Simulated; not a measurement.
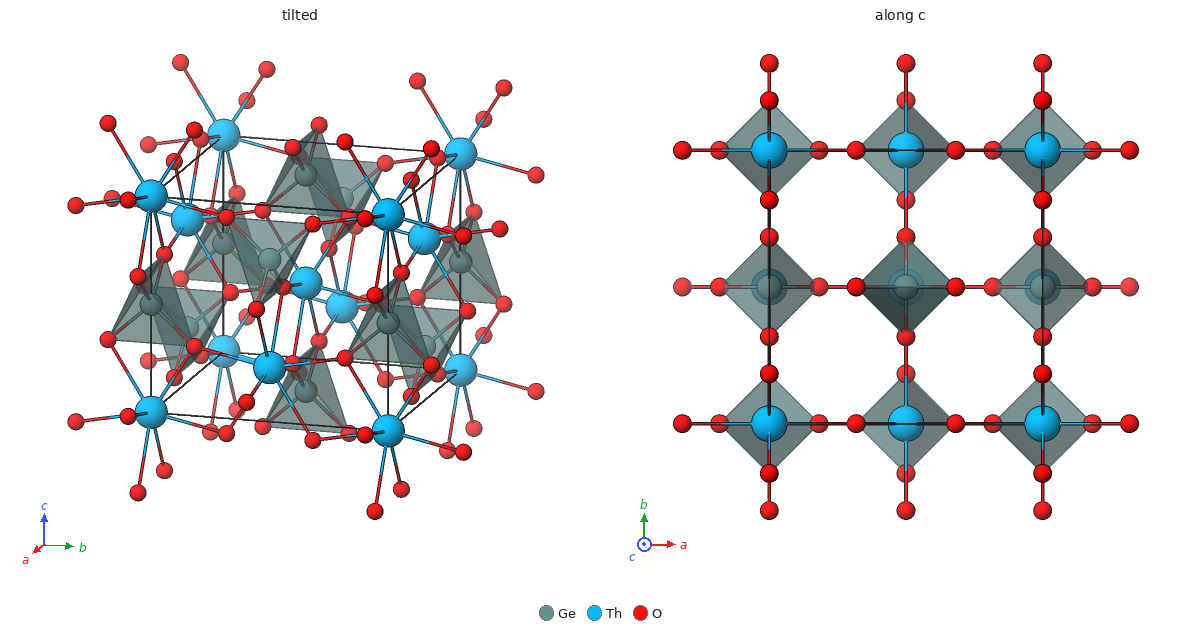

This polyhedral model is shown slightly off an axis and along the c axis. Atoms at the boundary of the conventional unit cell (the box) are drawn once for each face, edge or corner they touch. Some atoms of the next cells are drawn as well.

ThGeO$_{4}$, space group I4_1/amd (No. 141), a = 7.308 Å, b = 7.308 Å, c = 6.597 Å, α = 90.00°, β = 90.00°, γ = 90.00°. The structure comes from a structure type known for this compound. Earlier steps of the study may have refined or changed the cell and positions. It was the input of a calculation with the program.

This one geometry was computed with an electronic-structure code (DFT, plane waves, PAW) at five levels of theory: PBE, r2SCAN, LDA, PBE with spin-orbit coupling and PBEsol.

Q: Which level gives the highest pressure at this volume, and what does that say about its equilibrium volume?

A: Highest: PBE (0.0 GPa) and PBE with spin-orbit coupling (-0.1 GPa), which points to the largest equilibrium volume. Lowest, with the smallest volume: LDA (-8.9 GPa). Levels within 0.5 GPa of each other can't be told apart.

Q: How does the band gap change with the level of theory?

A: LDA: a gap of 3.71 eV on the k-mesh; PBEsol: a gap of 3.77 eV on the k-mesh; PBE with spin-orbit coupling: a gap of 3.81 eV on the k-mesh; PBE: a gap of 3.88 eV, indirect; r2SCAN: a gap of 4.48 eV on the k-mesh.

Q: Collect the results in a table.

A:
| level | cutoff (eV) | k-mesh of the run's cell | gap (eV) | pressure (GPa) |
| --- | --- | --- | --- | --- |
| PBE | 420 | 4×4×4 | 3.88 | 0.0 |
| r2SCAN | 500 | 4×4×4 | 4.48 | -3.9 |
| LDA | 420 | 4×4×4 | 3.71 | -8.9 |
| PBE with spin-orbit coupling | 420 | 4×4×4 | 3.81 | -0.1 |
| PBEsol | 420 | 4×4×4 | 3.77 | -4.9 |

Gaps are taken on the k-mesh, the band path or extra points of each run.

Wall time of the runs with 12 atoms in the input: LDA single point, 6.3 s; PBEsol single point, 6.7 s; r2SCAN single point, 14 s; PBE single point, 24 s; PBE single point with spin-orbit coupling, 30 s. They ran on 8 threads (processor not recorded). Each time covers all that its run computed. The program was a development build.
